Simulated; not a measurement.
# Run report: CdS, band-structure calculation

CdS (F-43m, 2 atoms in the cell), computed with DFT, r2SCAN, PAW with the program's default frozen-core files, scalar-relativistic, no spin polarisation.

Its volume is 0.80 times that of the source entry. It belongs to a series of runs on one base structure; here: volume scaled by 0.8, PAW files. Figures and captions count atoms from 1; the log counts them from 0 in places.

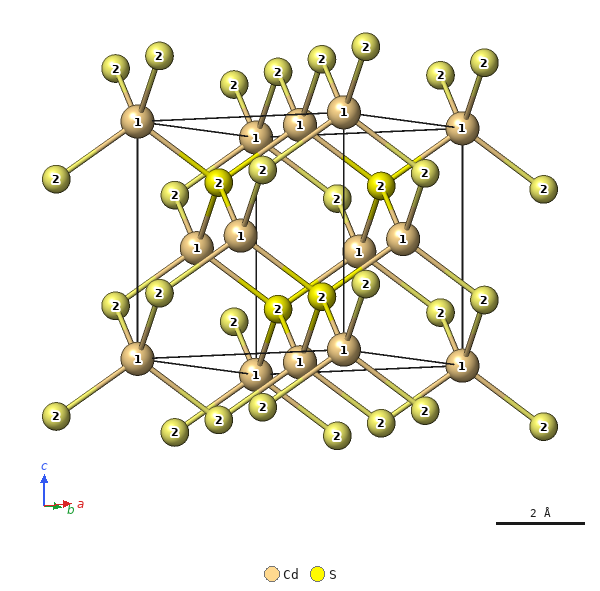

The structure as given in the input (ball-and-stick view of the cell 4 times as large as that of the calculation, set on its symmetry axes, seen at an oblique angle; neighbours outside the cell are drawn fainter; atoms are numbered from 1 in the order of the input). An atom can appear more than once, as a periodic image. Near neighbours in the periodic cell (some may lie outside the picture): Cd has 4 S at 2.36 Å; S has 4 Cd at 2.36 Å.

Key numbers

```csv
quantity,value
outcome,converged
space group (tolerance 0.01 Å),F-43m (216)
electrons treated,26
free energy,−9175.0375 eV
Fermi energy,11.014 eV
pressure,22.17 GPa
electronic character,gap of 2.00 eV
largest force (length of the vector),under 0.001 eV/Å
hardware,"1 thread of Intel Xeon @ 2.50GHz (Skylake/Cascade Lake), 189 GiB of memory available, shared host"
wall time,29 s
peak memory,0.51 GiB
```

Remarks

The cell is under a pressure of 22 GPa at this level, so it is not at its volume of zero pressure.

Input
```yaml
crystal:
  lattice:
    - [0.0, 2.7285221344, 2.7285221344]
    - [2.7285221344, 0.0, 2.7285221344]
    - [2.7285221344, 2.7285221344, 0.0]
  atoms:
    - { symbol: Cd, position: [0.0, 0.0, 0.0] }
    - { symbol: S, position: [0.25, 0.25, 0.25] }
kpoints:
  mp_grid: { grid: [13, 13, 13] }
  band_path:
    path:
      - [0.0, 0.0, 0.0]
      - [-0.5, -0.5, 0.0]
      - [-0.375, -0.375, 0.25]
      - [-0.375, 0.0, 0.375]
      - [0.0, 0.0, 0.0]
      - [0.0, 0.0, 0.5]
      - [-0.5, -0.25, 0.25]
      - [-0.5, -0.5, 0.0]
    npoints: 8
scf:
  occupations: { method: fermi_dirac, width: 0.1 }
hamiltonian:
  xc: r2scan
  pseudopotentials: { kind: paw }
output:
  forces: true
  stress: true
  eigenvalues: true
  populations: true
  dos: { projected: true, de: 0.2, e_range: [-14, 8] }
  write_density: true
  write_potential: true
  elf: true
  volumetric_format: npy
```

Run as:
```bash
dft run input.yaml --threads 1 --pin off --max-ram 2048MiB --backend cpu --events-out ev --progress --plain --runs-dir out
```

Log
```
Engine: dft, x86_64-unknown-linux-gnu
Pseudopotentials: kind: paw
Pseudopotential: Cd, paw, valence charge 20, recommended cutoff 500 eV (meta_gga), Cd.paw
Pseudopotential: S, paw, valence charge 6, recommended cutoff 500 eV (meta_gga), S.paw
Functional definition: r2SCAN
  parameter k0 = 0.174
  parameter k1 = 0.065
  parameter a1 = 4.9479
  exchange = r2scan_x(k0 = k0, k1 = k1, a1 = a1)
  correlation = r2scan_c
Crystal: 2 atoms, lattice volume = 40.627 Å³
Basis set: ecut = 500 eV, 965 PW (Γ), exchange–correlation on 120×120×120 points (64 copies of the dense FFT grid, shifted against one another)
Bands: 17, of which v1, the nominal top of the filled ones, is band 13 counted from 1 (12 counted from 0)
Symmetry: 24 space group operations
Space group: F-43m (ITA 216), of the structure as read, at distance tolerance 3.4e-5 Å
k-points: 84 of 2197 (time reversal used)
Non-local potential: Cd, projectors of the file, l = 0: 3, l = 1: 2, l = 2: 2, l = 3: 1
Non-local potential: S, projectors of the file, l = 0: 2, l = 1: 2, l = 2: 2
PAW form: soft (Blöchl's): semilocal exchange-correlation on the pseudo side does not see the compensation charge
PAW frozen core: Cd, regenerated for the run's functional (the file was generated under x = pbe(κ = 0.804, μ = 0.2195149727645171), c = pbe(β = 0.06672455060314922))
PAW frozen core: S, regenerated for the run's functional (the file was generated under x = pbe(κ = 0.804, μ = 0.2195149727645171), c = pbe(β = 0.06672455060314922))
PAW one-centre angular grid: Cd, 590 points (default); XC on 160 Gauss nodes
PAW one-centre angular grid: S, 302 points (default); XC on 160 Gauss nodes
Initial density: superposition of atomic densities (neutral atoms: chi_scale 0, normalization atom), corrected by the library's trained network
Initial wavefunctions: pseudopotential atomic-orbital guess
Functional: x = r2scan, c = r2scan; τ floored in thin density (d = 2e-4 eV/Å³)
SCF iter   1: F=—  HF=-9175.015320 eV  |F-HF|=—  |Δ(HF+E_count)|=         —  Δρ=6.43e-3  dr2=9.54e-3  dr2_τ=2.27e-2  ethr=1.77e-3  ⟨swp⟩=5.4  Hψ=7127  notcnv=0
preconditioner: auto → none  [insulator: Δε(μ)=1.976 eV  Ē_g=14.090 eV  σ=0.100 eV  W_gap=1.00  n_scr=14 (ndim 8)  ℏωp=24.7 eV  f_vac=0.070  D(μ)=0.00/eV (n_scr^D=0)  ε∞_Penn≈4.1]
SCF iter   2: F=—  HF=-9175.036606 eV  |F-HF|=—  |Δ(HF+E_count)|=   2.13e-2  Δρ=3.46e-3  dr2=1.99e-3  dr2_τ=4.20e-4  ethr=3.67e-5  ⟨swp⟩=2.0  Hψ=3181  notcnv=0
SCF iter   3: F=—  HF=-9175.037264 eV  |F-HF|=—  |Δ(HF+E_count)|=   6.58e-4  Δρ=1.60e-3  dr2=4.37e-4  dr2_τ=5.57e-5  ethr=7.66e-6  ⟨swp⟩=2.1  Hψ=2024  notcnv=0
SCF iter   4: F=—  HF=-9175.037532 eV  |F-HF|=—  |Δ(HF+E_count)|=   2.68e-4  Δρ=1.06e-4  dr2=5.39e-6  dr2_τ=4.07e-7  ethr=1.68e-6  ⟨swp⟩=2.8  Hψ=2489  notcnv=0
SCF iter   5: F=—  HF=-9175.037520 eV  |F-HF|=—  |Δ(HF+E_count)|=   1.19e-5  Δρ=4.23e-5  dr2=5.80e-7  dr2_τ=4.17e-8  ethr=2.07e-8  ⟨swp⟩=2.0  Hψ=2179  notcnv=0
SCF iter   6: F=-9175.037520 eV  HF=-9175.037520 eV  |F-HF|=1.91e-8  |Δ(HF+E_count)|=   6.29e-8  Δρ=8.85e-6  dr2=1.58e-8  dr2_τ=3.42e-9  ethr=3.85e-10  ⟨swp⟩=9.0  Hψ=9784  notcnv=0
SCF 1 converged in 6 iterations: F = -9175.037520 eV  dr2 = 1.58e-8
  greatest PAW one-centre occupation: 1.001 electrons in one spin orbital (limit 2), on the Cd atom at site 0 (counted from 0), in its partial waves of l = 1
```

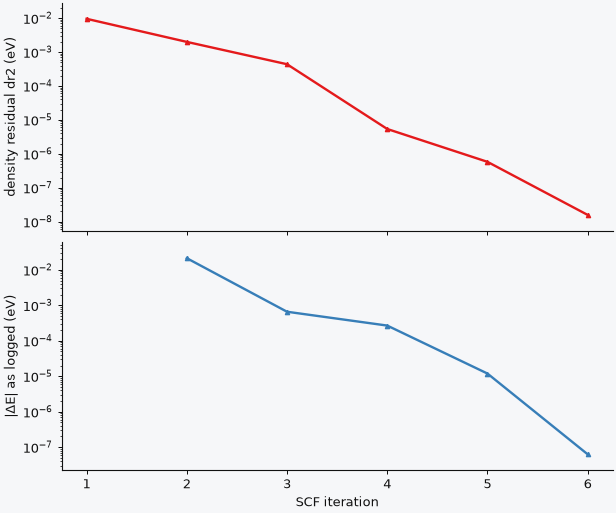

Convergence of the self-consistent field: density residual dr2 and size of the energy change against the SCF iteration. The residual falls at every step.

```
NSCF: frozen V_eff on 57 k-points
SCF converged after 6 iterations
Free energy (F): -9175.037520 eV
Harris-Foulkes:  -9175.037520 eV  (|F-HF|=1.91e-8)
Internal energy: -9175.037519 eV  (E = F + TS)
E sigma→0 (E₀):  -9175.037520 eV
Entropy (-TS):   -0.000001 eV (-0.000 meV/atom)
Fermi energy:    11.014375 eV
--- Per-component energies (eV) ---
  E_band       = -469.461218
  E_kinetic    = 618.720604
  E_local      = -3709.514790  (includes V_loc(G=0)·N_el)
  E_nonlocal   = 62.868076
  E_hartree    = 1723.173994
  E_xc         = -263.231478
  E_vxc        = -344.881955  (∫ρ·V_xc dr)
  E_paw        = -4715.042043  (= ΣΔE_a)
  E_vpaw       = -564.880219  (= ΣTr[D̂ρ^β])
  E_aug_tail   = 0.000006  (compensation charges beyond the density's cutoff)
  E_vtau       = 21.879475  (kinetic-family band-sum trace: ∫τ·v_τ [+ j·A + Jᵃ·Aᵃ] dr)
  E_ewald      = -2891.337351
  E_core_change = -0.674537  (= ΣΔE_core)
  E_smearing   = -0.000001  (= −TS)
  E_closure    = 0.000000  (closes the sum)
  Σ components = -9175.037520   (vs F -9175.037520, Δ=0.00e0)
--- Forces (eV/Å), atoms counted from 1 ---
  atom   1  Cd     0.00000000     0.00000000     0.00000000
  atom   2  S     -0.00000000     0.00000000    -0.00000000
  max |Σ_I F_I| component: 1.57e-16 eV/Å
--- Stress (GPa, compression-positive) ---
       22.174680      -0.000000      -0.000000
        0.000000      22.174680       0.000000
       -0.000000       0.000000      22.174680
  P = ⅓ Tr σ = 22.1747 GPa (221.747 kbar)
--- Band table (eV; the first three rows and the last of 84) ---
  k-point 0: bands = ["-94.7992", "-54.9670", "-54.9670", "-54.9670", "-4.5127", "0.8422", "0.8422", "0.8422", "1.6972", "1.6972", "9.8662", "9.8662", "9.8662", "11.8670", "16.7362", "16.7362", "16.7362"]
  k-point 1: bands = ["-94.7992", "-54.9672", "-54.9671", "-54.9671", "-4.4759", "0.8571", "0.8571", "0.8646", "1.6959", "1.6959", "9.3490", "9.7940", "9.7940", "12.2644", "16.6315", "16.8442", "16.8442"]
  k-point 2: bands = ["-94.7992", "-54.9675", "-54.9671", "-54.9671", "-4.3735", "0.8973", "0.8973", "0.9426", "1.6948", "1.6948", "8.3109", "9.6015", "9.6015", "12.9220", "16.4954", "17.1016", "17.1016"]
  k-point 83: bands = ["-94.7992", "-54.9688", "-54.9684", "-54.9679", "-3.6758", "1.1928", "1.2916", "1.6123", "1.7003", "2.7189", "4.8240", "6.4458", "6.9645", "15.4576", "16.5110", "17.6392", "18.6776"]
--- Löwdin populations: 2 sites ---
  site symbol       q [e]
     0     Cd     18.6493
     1      S      7.1400
  spilling = 0.008102 (of n_electrons = 26.000000)
```

File dos.tsv
```
# E-E_F[eV]	g_bin_mean(E)[states/eV]	N(E)
# format = dft-dos/2
# fermi_ev = 11.014375
# fermi_mp_grid = 13 13 13
# fermi_mp_shift = 0 0 0
# g_bin_mean(E): the states in a bin one row spacing wide, centred on E, divided by that spacing. States that the method places at a single energy (under output.dos.method: tetrahedron, those of a tetrahedron whose four corners have one energy) are counted whole in the row whose bin holds that energy (on the edge of two bins, in the lower row). The sum of g_bin_mean over a run of rows, times the row spacing, is the number of states from half a spacing under the first of them to half a spacing over the last (a plain sum, not the trapezoid rule).
-14.000000	0.000000e0	1.000000e1
-13.800000	0.000000e0	1.000000e1
-13.600000	0.000000e0	1.000000e1
-13.400000	0.000000e0	1.000000e1
-13.200000	0.000000e0	1.000000e1
-13.000000	0.000000e0	1.000000e1
-12.800000	0.000000e0	1.000000e1
-12.600000	0.000000e0	1.000000e1
-12.400000	0.000000e0	1.000000e1
-12.200000	0.000000e0	1.000000e1
-12.000000	0.000000e0	1.000000e1
-11.800000	0.000000e0	1.000000e1
-11.600000	0.000000e0	1.000000e1
-11.400000	0.000000e0	1.000000e1
-11.200000	0.000000e0	1.000000e1
-11.000000	0.000000e0	1.000000e1
-10.800000	0.000000e0	1.000000e1
-10.600000	0.000000e0	1.000000e1
-10.400000	0.000000e0	1.000000e1
-10.200000	6.527803e-1	1.000000e1
-10.000000	9.401422e0	1.061616e1
-9.800000	1.066713e1	1.349165e1
-9.600000	4.373815e0	1.457689e1
-9.400000	7.770869e0	1.567578e1
-9.200000	1.036123e1	1.833827e1
-9.000000	1.360580e0	1.878344e1
-8.800000	1.628819e0	1.906465e1
-8.600000	2.158236e0	1.945542e1
-8.400000	1.603765e0	1.987898e1
-8.200000	2.135600e-2	2.000000e1
-8.000000	0.000000e0	2.000000e1
-7.800000	0.000000e0	2.000000e1
-7.600000	0.000000e0	2.000000e1
-7.400000	0.000000e0	2.000000e1
-7.200000	0.000000e0	2.000000e1
-7.000000	5.718114e-2	2.000000e1
-6.800000	3.073666e-1	2.003429e1
-6.600000	5.161963e-1	2.011829e1
-6.400000	9.483215e-1	2.025355e1
-6.200000	2.183333e0	2.058046e1
-6.000000	1.190742e0	2.093723e1
-5.800000	7.558317e-1	2.112394e1
-5.600000	6.029834e-1	2.125440e1
-5.400000	5.020628e-1	2.136547e1
-5.200000	4.053702e-1	2.145449e1
-5.000000	3.654606e-1	2.153144e1
-4.800000	3.627913e-1	2.160034e1
-4.600000	1.199114e0	2.172639e1
-4.400000	1.283460e0	2.200931e1
-4.200000	1.195534e0	2.225888e1
-4.000000	1.363862e0	2.250091e1
-3.800000	1.675923e0	2.281668e1
-3.600000	1.679505e0	2.315207e1
-3.400000	1.637279e0	2.348377e1
-3.200000	1.619561e0	2.380824e1
-3.000000	1.609963e0	2.413164e1
-2.800000	1.607424e0	2.445308e1
-2.600000	1.595978e0	2.477252e1
-2.400000	1.624207e0	2.509754e1
-2.200000	1.225724e0	2.539373e1
-2.000000	8.823492e-1	2.559718e1
-1.800000	6.807706e-1	2.575257e1
-1.600000	5.068446e-1	2.586995e1
-1.400000	3.290076e-1	2.595622e1
-1.200000	8.585249e-2	2.599901e1
-1.000000	0.000000e0	2.600000e1
-0.800000	0.000000e0	2.600000e1
-0.600000	0.000000e0	2.600000e1
-0.400000	0.000000e0	2.600000e1
-0.200000	0.000000e0	2.600000e1
0.000000	0.000000e0	2.600000e1
0.200000	0.000000e0	2.600000e1
0.400000	0.000000e0	2.600000e1
0.600000	0.000000e0	2.600000e1
0.800000	2.280815e-5	2.600000e1
1.000000	3.225418e-3	2.600014e1
1.200000	1.558812e-2	2.600180e1
1.400000	2.835191e-2	2.600630e1
1.600000	4.137886e-2	2.601322e1
1.800000	5.718383e-2	2.602297e1
2.000000	7.944182e-2	2.603645e1
2.200000	1.077811e-1	2.605504e1
2.400000	1.909307e-1	2.608105e1
2.600000	4.544220e-1	2.614121e1
2.800000	7.940396e-1	2.626984e1
3.000000	9.447879e-1	2.644267e1
3.200000	1.155180e0	2.665508e1
3.400000	1.319721e0	2.690182e1
3.600000	1.305487e0	2.717309e1
3.800000	1.239391e0	2.742237e1
4.000000	1.248139e0	2.767027e1
4.200000	1.264016e0	2.792626e1
4.400000	1.120429e0	2.817422e1
4.600000	6.847763e-1	2.834244e1
4.800000	9.176412e-1	2.848839e1
5.000000	1.944460e0	2.875818e1
5.200000	2.455382e0	2.923412e1
5.400000	1.534976e0	2.966345e1
5.600000	5.587862e-1	2.984602e1
5.800000	4.796466e-1	2.993103e1
6.000000	9.137834e-1	3.007822e1
6.200000	1.523984e0	3.028537e1
6.400000	2.103356e0	3.068942e1
6.600000	2.080274e0	3.109134e1
6.800000	1.827726e0	3.150506e1
7.000000	1.323625e0	3.181750e1
7.200000	1.173697e0	3.206223e1
7.400000	1.174212e0	3.229459e1
7.600000	1.293417e0	3.254012e1
7.800000	1.117544e0	3.279295e1
8.000000	9.752942e-1	3.299200e1
```

File populations.tsv
```
# site	symbol	l	j	q
# orbitals = lowdin
# n_electrons = 26.000000
# spilling = 0.008102
0	Cd	0_4S	-	1.994704
0	Cd	0_5S	-	0.693273
0	Cd	1_4P	-	5.998820
0	Cd	2_4D	-	9.962511
1	S	0_3S	-	1.830256
1	S	1_3P	-	5.309789
```

File v_z.tsv
```
# z_ang	v_es[eV]	v_tot[eV]
# format = dft-planar-average/11
# xc	r2scan
# density_cutoff_ev	2000
# datasets	Cd=:simpson_from_first_knot:soft:shift=0	S=:simpson_from_first_knot:soft:shift=0
# lattice	0.000000000	2.728522134	2.728522134
# lattice	2.728522134	0.000000000	2.728522134
# lattice	2.728522134	2.728522134	0.000000000
# sites	2
# site	48	0.000000000	0.000000000	0.000000000
# site	16	1.364261067	1.364261067	1.364261067
0.000000	3.526721e0	-1.017183e1
0.128624	2.615454e0	-1.141726e1
0.257248	1.755124e0	-1.243217e1
0.385871	1.129465e0	-1.303449e1
0.514495	8.826475e-1	-1.310064e1
0.643119	1.044267e0	-1.266849e1
0.771743	1.554266e0	-1.183712e1
0.900366	2.326509e0	-1.063513e1
1.028990	3.275283e0	-9.155424e0
1.157614	4.310014e0	-7.549156e0
1.286238	5.363820e0	-5.908036e0
1.414861	6.460382e0	-4.254691e0
1.543485	7.702011e0	-2.464510e0
1.672109	9.088752e0	-4.981417e-1
1.800733	1.044935e1	1.424286e0
1.929357	1.156562e1	3.088062e0
2.057980	1.230173e1	4.329435e0
2.186604	1.266632e1	5.086039e0
2.315228	1.274565e1	5.476250e0
2.443852	1.258897e1	5.486960e0
2.572475	1.217667e1	5.040615e0
2.701099	1.148367e1	4.237112e0
2.829723	1.057718e1	3.076118e0
2.958347	9.578931e0	1.487186e0
3.086970	8.589164e0	-3.644961e-1
3.215594	7.655270e0	-2.277216e0
3.344218	6.782252e0	-4.135213e0
3.472842	5.955785e0	-5.849923e0
3.601465	5.163240e0	-7.405249e0
3.730089	4.374994e0	-8.829546e0
```

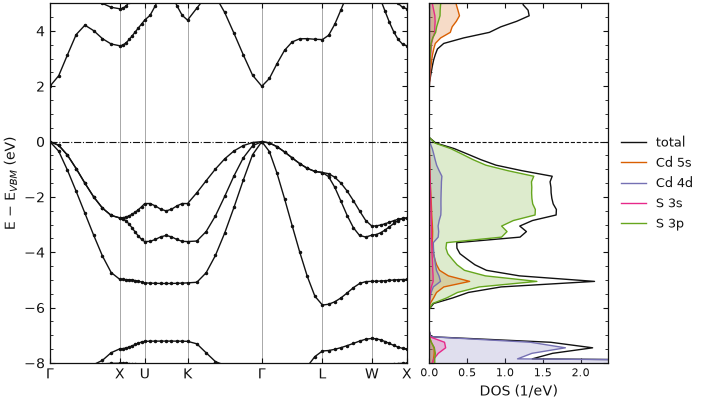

Band structure along Γ–X–U–K–Γ–L–W–X and density of states (projected on Löwdin-orthogonalised atomic shells), with energies from the valence-band top. There is a gap of 2.00 eV on this path, direct, at Γ.

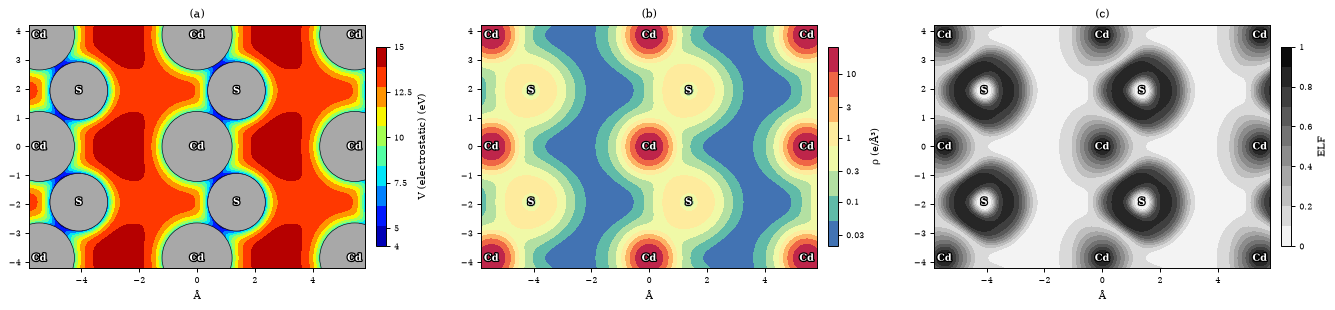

(a) electrostatic potential energy of an electron; (b) valence electron density; (c) ELF on the (101) plane of the conventional cell. Grey discs, where drawn, cover atomic cores. The section cuts through Cd and S sites. Cd–S (2.36 Å): ρ at the midpoint is about 0.56 e/Å³; the ELF is about 0.30 at the midpoint. Away from the nuclei the density in this plane falls to 0.02 e/Å³ at its lowest. The strong features right at Cd lie inside the PAW spheres (semicore, d or f shells) and say nothing about bonding. Outside the cores the potential energy rises away from the atoms and is highest about 2.4 Å from the nearest atoms; outside the discs it spans about 11 eV, and its zero is arbitrary. The plotted fields are those of the smooth pseudo-waves, so they aren't physical inside the PAW spheres.

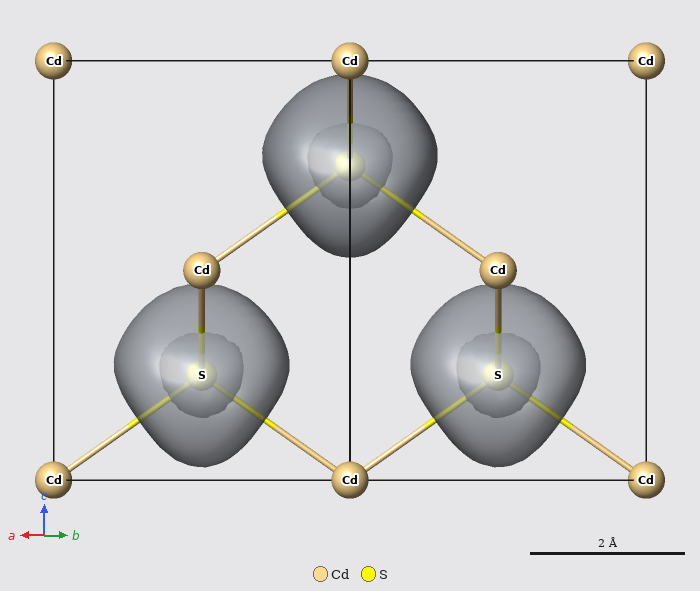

Isosurface of the electron localisation function at 0.7 (grey), seen along [110]. Only the valence region is drawn (cores and ρ < 0.01 e/Å³ removed). Sticks mark near contacts. The outline is the cell set on symmetry axes. Profiles from the grid: Cd–S (2.36 Å): the ELF is about 0.30 at the midpoint.
